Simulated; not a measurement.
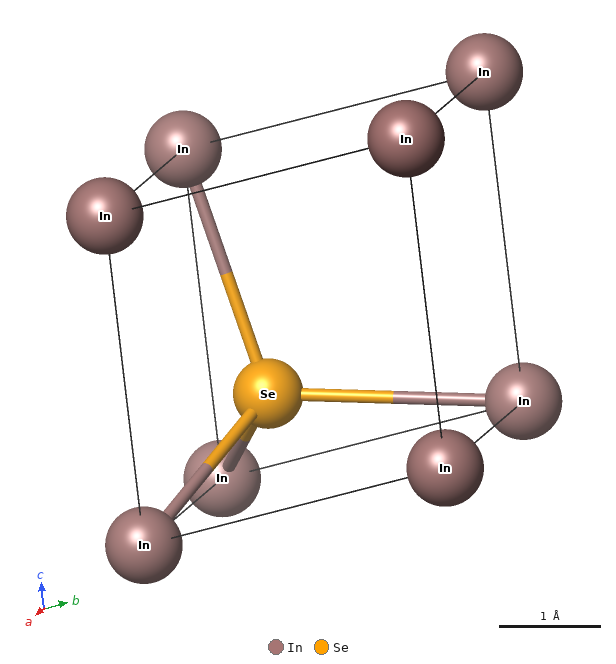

The crystal in a ball-and-stick representation, seen slightly off an axis. The lines enclose the simulation cell; boundary atoms appear with their images.

Level of theory and settings: unnamed code, DFT, PAW plane waves, r2SCAN, a basis cut at 500 eV, k-grid 10×10×10, cold smearing of 0.047 eV, no spin polarisation. The pressure of the cell is 14 GPa.

**What charge does Bader's analysis assign to each element?**

In +0.82 e; Se -0.82 e.

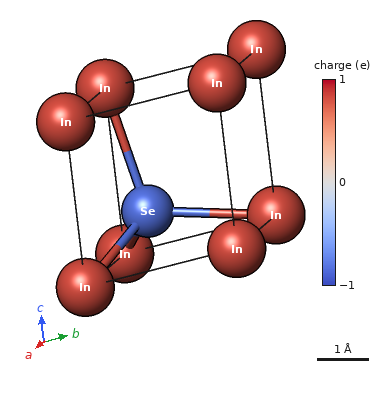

The atoms coloured by those charges.

It derives from a generated cell, made by putting these elements into a known structure type (the compound may or may not exist in this form). The atoms were relaxed in a fixed cell with DFT, PAW plane waves, r2SCAN.

At this level of theory the cell isn't at rest (compressed, at 14 GPa), so its distances can differ from those at equilibrium, the more so the softer the solid.

Run time: the run behind this (2 atoms in its input) took 37 s (wall time) on 2 threads (processor not recorded). Launch command: `dft run input.yaml --threads 2 --pin off --max-ram 2560MiB --backend cpu --events-out ev --progress --plain --runs-dir out`. The program was a development build.
